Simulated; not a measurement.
# SnSe: what the fields show

Input file:

```
crystal:
  lattice:
    - [4.4461140024, 0.0, 0.0]
    - [-2.2230570012, 3.8504476741, 0.0]
    - [0.0, 0.0, 6.3515919646]
  atoms:
    - { symbol: Sn, position: [0.0, 0.0, 0.0] }
    - { symbol: Sn, position: [0.0, 0.0, 0.5] }
    - { symbol: Se, position: [0.3333333333, 0.6666666667, 0.25] }
    - { symbol: Se, position: [0.6666666667, 0.3333333333, 0.75] }
basis:
  ecutwfc: 500
kpoints:
  mp_grid: { grid: [12, 12, 8] }
hamiltonian:
  xc: r2scan
scf:
  occupations: { method: gaussian, width: 0.1 }
output:
  forces: true
  stress: true
  eigenvalues: true
  write_density: true
  write_potential: true
  elf: true
  volumetric_format: npy
relax:
  adjacent_minimum: "off"
  f_tol: 0.01
  max_steps: 80
  cell: { stress_tol: 0.05 }
```

Run with:

```sh
dft run input.yaml --threads 1 --pin off --max-ram 3072MiB --backend cpu --events-out ev --progress --plain --runs-dir out
```

Below, planes, directions and counts refer to the conventional cell (a = 4.13 Å, b = 4.13 Å, c = 7.49 Å, α = 90.00°, β = 90.00°, γ = 120.00°).

The fields are those of the run's last geometry, not of the input's.

Space group P6₃/mmc; started from the nickel arsenide_194 prototype, which need not be the ambient phase.

Computed with an electronic-structure code, DFT r2SCAN, scalar-relativistic, plane waves, PAW.

In a PAW calculation such maps are meaningful between the atoms, not at the nuclei.

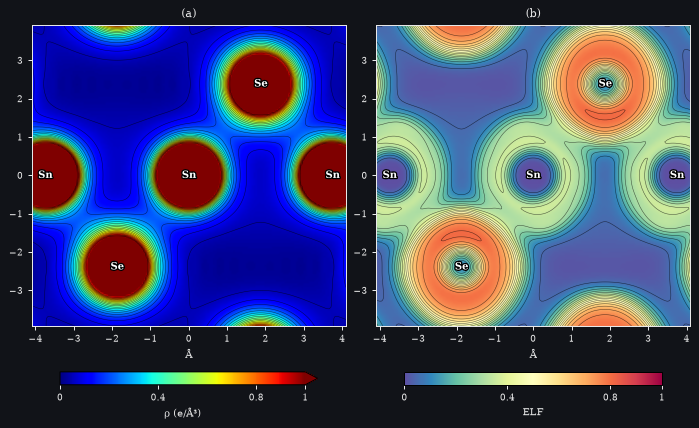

Figure 1. (a) valence pseudo-density; (b) electron localisation function on the (110) plane of the conventional cell.

### What do the fields say about this system?

The plane passes through Sn and Se nuclei. Sn–Se (3.03 Å): ρ at the midpoint is about 0.22 e/Å³; the ELF is about 0.40 at the midpoint. Between the atoms the lowest density in this plane is 0.02 e/Å³.

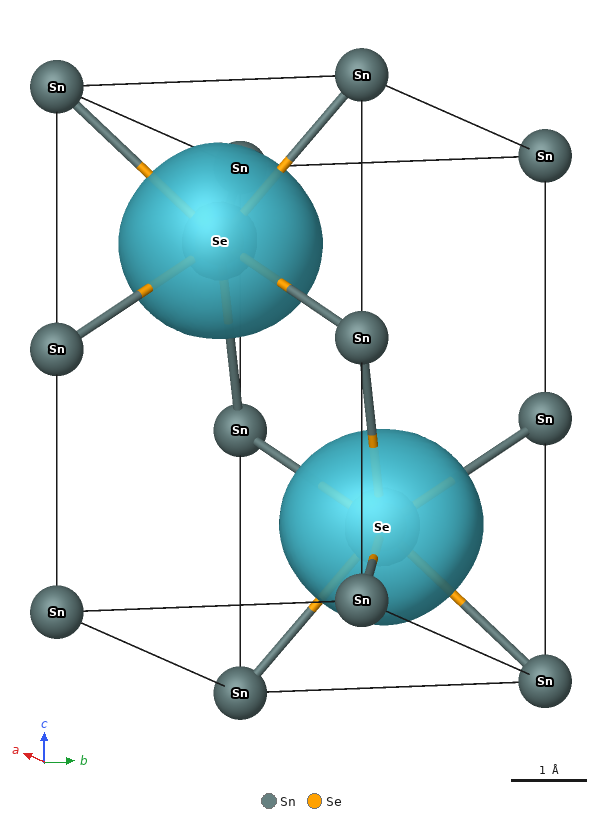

Figure 2. Isosurface of the electron localisation function at 0.6 (cyan), seen at an oblique angle. Core shells and regions of very low density are left out. Sticks mark near contacts.

### Where are the electrons localised?

The ELF exceeds this value in two regions wrapped around Se (the valence shell of each), counted in one cell of 4 atoms. Any copies at cell faces, edges or corners count once.

### Does the calculation give a band gap?

It has no gap at the Fermi level at this level of theory.

Timing: the r2SCAN cell relaxation behind this (4 atoms in its input) took 6.9 min of wall time on one thread of Arm Neoverse V2, with a peak memory of 0.9 GiB. The host was shared, so the time is rough. The program was a development build.
